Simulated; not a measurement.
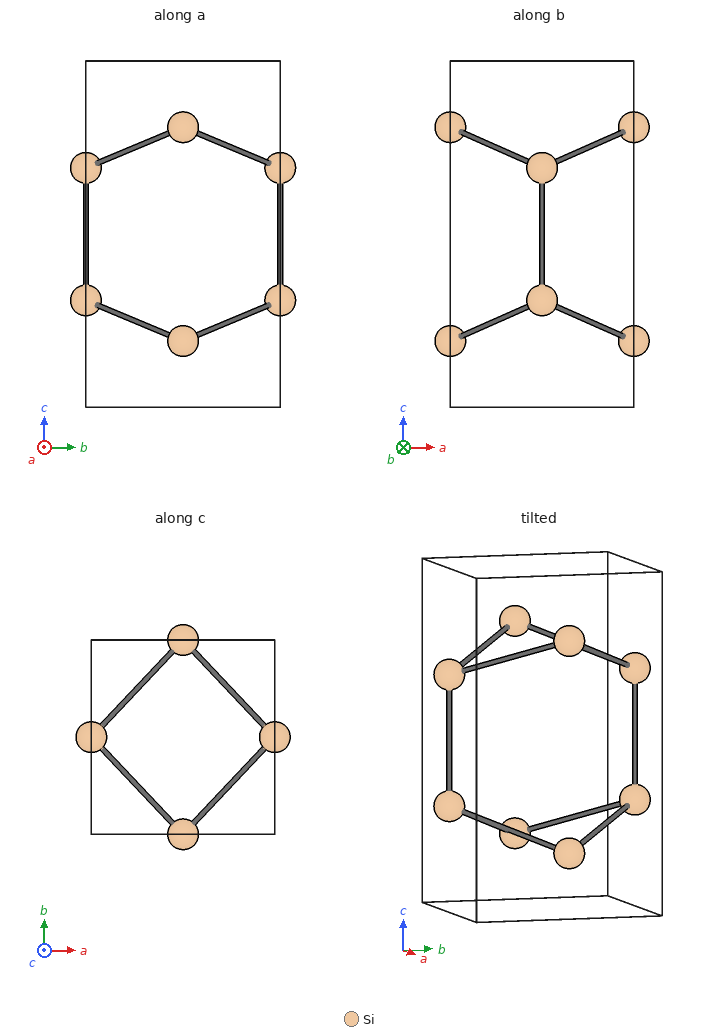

This ball-and-stick model is shown along the a axis, along the b axis, along the c axis and slightly off an axis. The frame is the conventional unit cell; atoms at its boundary are shown with their periodic copies.

Lattice parameters: a = 3.2785 Å, b = 3.4716 Å, c = 6.1874 Å, α = 90.000°, β = 90.000°, γ = 90.000°.

### Turn the picture into a CIF in P1 with every atom of the cell, with free fractional coordinates to two decimals.

```cif
data_structure
_symmetry_space_group_name_H-M 'P 1'
_symmetry_Int_Tables_number 1
_cell_length_a 3.2785
_cell_length_b 3.4716
_cell_length_c 6.1874
_cell_angle_alpha 90.000
_cell_angle_beta 90.000
_cell_angle_gamma 90.000
_cell_volume 70.42
loop_
_atom_site_label
_atom_site_type_symbol
_atom_site_fract_x
_atom_site_fract_y
_atom_site_fract_z
_atom_site_occupancy
Si1 Si 0.00 0.50 0.81 1
Si2 Si 0.50 0.00 0.69 1
Si3 Si 0.50 0.00 0.31 1
Si4 Si 0.00 0.50 0.19 1
```

The cell started as a structure type filled with this element by a generator (whether the element takes this form wasn't checked). What is shown is the relaxed result from DFT PBE, scalar-relativistic, plane waves, PAW.

Time and hardware: the PBE cell relaxation behind this (2 atoms in its input) needed 4.9 min of wall time on one thread of Intel Xeon Platinum 8375C (Ice Lake), with a peak memory of 0.99 GiB. The host was shared, so the time is rough. The program was a development build.
